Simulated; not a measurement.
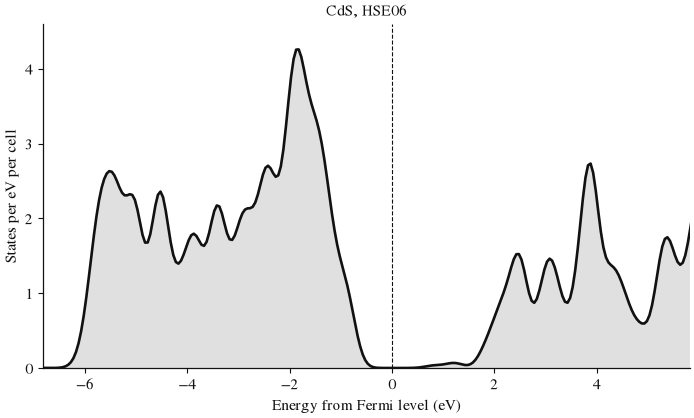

Density of states of CdS, space group P6_3/mmc (No. 194), 4 atoms in the cell, NiAs type. Method: DFT, HSE06, plane waves, PAW, no spin polarisation, 6×6×4 k mesh, 420 eV cutoff. Energies are counted from the Fermi level, put mid-gap where there is a gap. The curve is built from the levels of the k mesh with Gaussians 0.4 eV wide, which also blur the band edges.

There is a gap; over the k points computed it is 1.64 eV (direct among those points). The upper group of valence states starts about 5.3 eV under the valence-band top (which lies at −0.8 eV on this axis), with a gap beneath it; it holds about 12 electrons a cell. Within the window shown, the tallest peak of the filled states lies 1.0 eV under the valence-band top, at about 4.3 states per eV and cell.

The HSE06 single point behind this (4 atoms in its input) took 2.2 min on 2 threads of Arm Neoverse V1. The host was shared, and the program was a development build.
